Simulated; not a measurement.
```xyz
2
Lattice="3.8055 0.0000 0.0000 0.0000 3.8055 0.0000 0.0000 0.0000 3.8055" Properties=species:S:1:pos:R:3 pbc="T T T"
Ce    0.0000    0.0000    0.0000
Ag    1.9027    1.9027    1.9027
```

Space group Pm-3m; started from the CsCl prototype; the SCF solution may not be the lowest one; Hubbard U of 5 eV on Ce f only; spin-polarised.

Level of theory: DFT PBE+U, scalar-relativistic, plane waves, PAW.

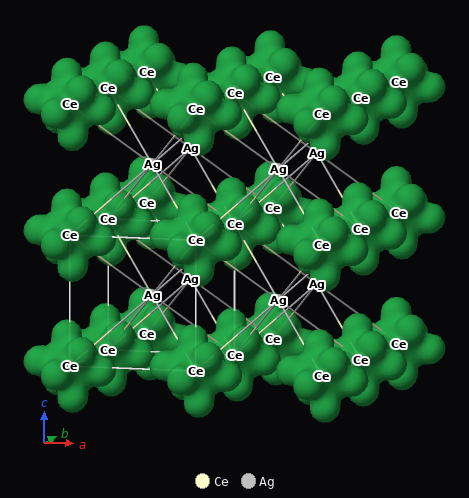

CeAg. Isosurfaces of the magnetisation density (up minus down) at +0.04 (green) and −0.04 e/Å³ (red), seen slightly off an axis. Sticks mark near contacts.

In a PAW calculation such maps are meaningful between the atoms, not at the nuclei.

### Where is the spin, and how is it ordered?

The largest spin moments sit on Ce: +1.1 μB in one cell of 2 atoms: parallel main moments, as the calculation's own cell holds one site of this kind. The cell of the calculation (2 atoms) carries 1.3 μB of net spin moment. Only one sign reaches the isovalue.

The run behind this (2 atoms in its input, 2 SCF iterations) needed 24 s of wall time on 2 threads of Arm Neoverse V2, with a peak memory of 0.75 GiB. The host was shared, and the program was a development build.
